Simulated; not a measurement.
**Two runs on Mo**

System: Mo (Pm-3m, 1 atom in the cell).
Method of run A: DFT, BLYP, plane waves (420 eV) with PAW, scalar-relativistic, no spin polarisation.

Text and figures count atoms from 1; the logs count them from 0 in places.

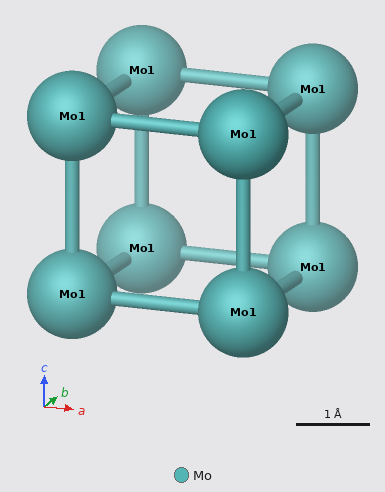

Figure 1. The input geometry (ball-and-stick view of the cell of the calculation, seen slightly off an axis; atoms are numbered from 1 in the order of the input). Near neighbours in the crystal (not all of them lie inside the picture): Mo has 6 Mo at 2.53 Å.

### Input, run A
```yaml
crystal:
  lattice:
    - [2.5324762646, 0.0, 0.0]
    - [0.0, 2.5324762646, 0.0]
    - [0.0, 0.0, 2.5324762646]
  atoms:
    - { symbol: Mo, position: [0.0, 0.0, 0.0] }
hamiltonian:
  xc: blyp
  pseudopotentials:
    kind: paw
    paw:
      Mo: "pseudopotentials/Mo.paw"
basis:
  ecutwfc: 420
  fft_grid_basis: typed
kpoints:
  mp_grid: { grid: [13, 13, 13], shift: [0, 0, 0] }
magnetization:
  spin_polarized: false
scf:
  occupations: { method: fermi_dirac, width: 0.1 }
  lower_state_search: "off"
output:
  stress: true
```

Launched with:
```bash
dft run input.yaml --threads 2 --pin off --max-ram 5120MiB --backend cpu --events-out ev --progress --plain --runs-dir out
```

Hardware: 2 threads of Arm Neoverse V1, 24 GiB of memory available, shared host.

### Output, shortened to warnings, some set-up lines, iterations and results (run A)
```
Basis set: ecut = 420 eV, 305 PW (Γ), exchange–correlation on 36×36×36 points (8 copies of the dense FFT grid, shifted against one another)
Symmetry: 48 space group operations
k-points: 84 of 2197
Initial density: superposition of atomic densities (neutral atoms: chi_scale 0, normalization atom), corrected by the library's trained network
[...]
SCF iter   1: F=—  HF=-4968.012000 eV  |F-HF|=—  |Δ(HF+E_count)|=         —  Δρ=9.70e-3  dr2=1.88e-2  ethr=1.77e-3  ⟨swp⟩=5.0  Hψ=5510  notcnv=0
SCF iter   2: F=—  HF=-4968.008038 eV  |F-HF|=—  |Δ(HF+E_count)|=   3.96e-3  Δρ=5.30e-3  dr2=5.76e-3  ethr=1.34e-4  ⟨swp⟩=1.0  Hψ=1596  notcnv=0
SCF iter   3: F=—  HF=-4968.006734 eV  |F-HF|=—  |Δ(HF+E_count)|=   1.30e-3  Δρ=5.84e-4  dr2=3.98e-5  ethr=4.11e-5  ⟨swp⟩=2.1  Hψ=1206  notcnv=0
SCF iter   4: F=—  HF=-4968.006760 eV  |F-HF|=—  |Δ(HF+E_count)|=   2.66e-5  Δρ=7.49e-5  dr2=4.38e-7  ethr=2.84e-7  ⟨swp⟩=2.1  Hψ=1407  notcnv=0
SCF iter   5: F=-4968.006761 eV  HF=-4968.006761 eV  |F-HF|=4.40e-8  |Δ(HF+E_count)|=   1.69e-7  Δρ=2.27e-5  dr2=5.71e-8  ethr=3.13e-9  ⟨swp⟩=2.0  Hψ=1529  notcnv=0
SCF iter   6: F=-4968.006761 eV  HF=-4968.006761 eV  |F-HF|=8.99e-10  |Δ(HF+E_count)|=   2.03e-8  Δρ=3.35e-6  dr2=1.27e-9  ethr=4.08e-10  ⟨swp⟩=2.3  Hψ=3297  notcnv=0
SCF 1 converged in 6 iterations: F = -4968.006761 eV  dr2 = 1.27e-9
SCF converged after 6 iterations
Free energy (F): -4968.006761 eV
Harris-Foulkes:  -4968.006761 eV  (|F-HF|=8.99e-10)
Internal energy: -4967.983777 eV  (E = F + TS)
E sigma→0 (E₀):  -4967.995269 eV
Entropy (-TS):   -0.022984 eV (-22.984 meV/atom)
Fermi energy:    20.574087 eV
--- Per-component energies (eV) ---
  E_band       = -59.533128
  E_kinetic    = 445.840846
  E_local      = -877.322754  (includes V_loc(G=0)·N_el)
  E_nonlocal   = 146.115161
  E_hartree    = 298.311505
  E_xc         = -180.917914
  E_vxc        = -225.461593  (∫ρ·V_xc dr)
  E_paw        = -3219.079102  (= ΣΔE_a)
  E_vpaw       = -145.328924  (= ΣTr[D̂ρ^β])
  E_aug_tail   = 0.000032  (compensation charges beyond the density's cutoff)
  E_ewald      = -1581.020001
  E_core_change = 0.088450  (= ΣΔE_core)
  E_smearing   = -0.022984  (= −TS)
  E_closure    = -0.000000  (closes the sum)
  Σ components = -4968.006761   (vs F -4968.006761, Δ=0.00e0)
--- Stress (GPa, compression-positive) ---
       27.649159       0.000000       0.000000
        0.000000      27.649159       0.000000
        0.000000       0.000000      27.649159
  P = ⅓ Tr σ = 27.6492 GPa (276.492 kbar)
```

The input of run B differs as follows (lines with − go, lines with + come):
```diff
-    - [2.5324762646, 0.0, 0.0]
-    - [0.0, 2.5324762646, 0.0]
-    - [0.0, 0.0, 2.5324762646]
+    - [2.7444616542, 0.0, 0.0]
+    - [0.0, 2.7444616542, 0.0]
+    - [0.0, 0.0, 2.7444616542]
```

Predict how the results change.

With the same functional and potentials, run B lies 40.7 meV per atom lower. The pressure goes from 27.65 to −15.56 GPa. The volume per atom goes from 16.24 to 20.67 Å³. The number of SCF iterations is the same. The plane waves at Γ go from 305 to 437.

### Output, shortened to warnings, some set-up lines, iterations and results (run B)
```
Basis set: ecut = 420 eV, 437 PW (Γ), exchange–correlation on 40×40×40 points (8 copies of the dense FFT grid, shifted against one another)
Symmetry: 48 space group operations
k-points: 84 of 2197
Initial density: superposition of atomic densities (neutral atoms: chi_scale 0, normalization atom), corrected by the library's trained network
[...]
SCF iter   1: F=—  HF=-4968.054584 eV  |F-HF|=—  |Δ(HF+E_count)|=         —  Δρ=9.70e-3  dr2=2.71e-2  ethr=1.77e-3  ⟨swp⟩=5.1  Hψ=5520  notcnv=0
SCF iter   2: F=—  HF=-4968.048886 eV  |F-HF|=—  |Δ(HF+E_count)|=   5.70e-3  Δρ=5.26e-3  dr2=8.16e-3  ethr=1.93e-4  ⟨swp⟩=1.0  Hψ=1596  notcnv=0
SCF iter   3: F=—  HF=-4968.047429 eV  |F-HF|=—  |Δ(HF+E_count)|=   1.46e-3  Δρ=5.82e-4  dr2=8.55e-5  ethr=5.83e-5  ⟨swp⟩=2.3  Hψ=1166  notcnv=0
SCF iter   4: F=—  HF=-4968.047466 eV  |F-HF|=—  |Δ(HF+E_count)|=   3.62e-5  Δρ=8.35e-5  dr2=7.20e-7  ethr=6.11e-7  ⟨swp⟩=2.1  Hψ=1175  notcnv=0
SCF iter   5: F=-4968.047466 eV  HF=-4968.047466 eV  |F-HF|=4.34e-9  |Δ(HF+E_count)|=   6.35e-7  Δρ=9.72e-6  dr2=1.06e-8  ethr=5.14e-9  ⟨swp⟩=2.2  Hψ=1487  notcnv=0
SCF iter   6: F=-4968.047466 eV  HF=-4968.047466 eV  |F-HF|=5.37e-11  |Δ(HF+E_count)|=   1.37e-9  Δρ=1.15e-6  dr2=2.26e-10  ethr=7.56e-11  ⟨swp⟩=2.0  Hψ=3191  notcnv=0
SCF 1 converged in 6 iterations: F = -4968.047466 eV  dr2 = 2.26e-10
SCF converged after 6 iterations
Free energy (F): -4968.047466 eV
Harris-Foulkes:  -4968.047466 eV  (|F-HF|=5.37e-11)
Internal energy: -4968.009910 eV  (E = F + TS)
E sigma→0 (E₀):  -4968.028688 eV
Entropy (-TS):   -0.037557 eV (-37.557 meV/atom)
Fermi energy:    15.453735 eV
--- Per-component energies (eV) ---
  E_band       = -127.975364
  E_kinetic    = 437.248621
  E_local      = -1045.489689  (includes V_loc(G=0)·N_el)
  E_nonlocal   = 144.579273
  E_hartree    = 350.563503
  E_xc         = -178.083629
  E_vxc        = -221.573668  (∫ρ·V_xc dr)
  E_paw        = -3218.016282  (= ΣΔE_a)
  E_vpaw       = -143.866419  (= ΣTr[D̂ρ^β])
  E_aug_tail   = 0.000032  (compensation charges beyond the density's cutoff)
  E_ewald      = -1458.900189
  E_core_change = 0.088450  (= ΣΔE_core)
  E_smearing   = -0.037557  (= −TS)
  E_closure    = 0.000000  (closes the sum)
  Σ components = -4968.047466   (vs F -4968.047466, Δ=0.00e0)
--- Stress (GPa, compression-positive) ---
      -15.558487       0.000000       0.000000
        0.000000     -15.558487       0.000000
        0.000000       0.000000     -15.558487
  P = ⅓ Tr σ = -15.5585 GPa (-155.585 kbar)
```

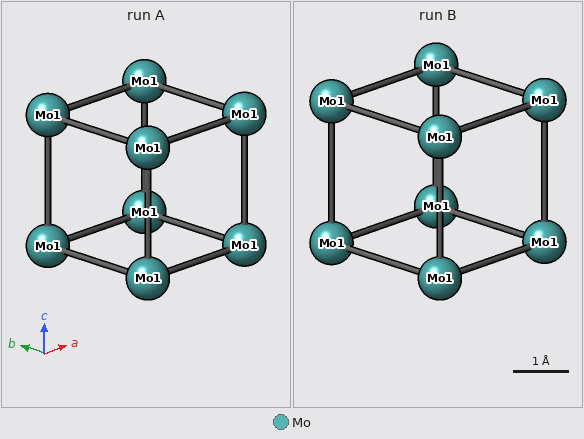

Figure 2. The two input geometries at one scale (ball-and-stick view of the cell of the calculation, seen at an oblique angle). No atom moves by more than 0.005 Å relative to the cell. The volume changes by +27.3 %, with a = b = c 2.532 → 2.744 Å (+8.4 %). Among the contacts that change: Mo1–Mo1 2.532 → 2.744 Å.

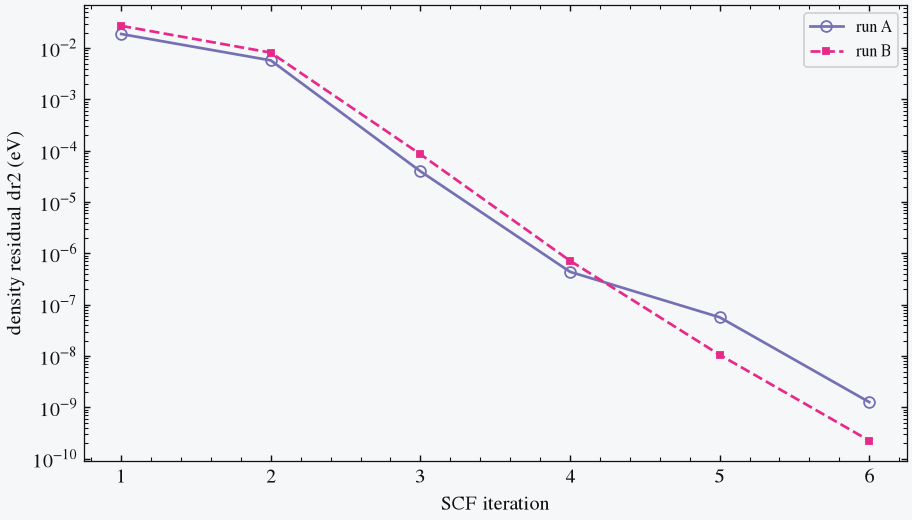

Figure 3. Convergence of the two runs: density residual dr2 against the SCF iteration. Run A takes 6 iterations in all, and run B takes 6.

### The two runs side by side

| quantity | run A | run B |
| --- | --- | --- |
| outcome | converged | converged |
| free energy per atom (eV) | −4968.0068 | −4968.0475 |
| energy per atom, smearing taken to zero (eV) | −4967.9953 | −4968.0287 |
| pressure (GPa) | 27.65 | −15.56 |
| volume per atom (Å³) | 16.24 | 20.67 |
| SCF iterations | 6 | 6 |
| irreducible k-points | 84 | 84 |
| plane waves at Γ | 305 | 437 |
| wall time (shared host) | 1.2 s | 0.75 s |

For run A: The cell is under a pressure of 28 GPa at this level, so it is not at its volume of zero pressure. For run B: The cell is under a tension of 15.6 GPa at this level, so it is not at its volume of zero pressure.
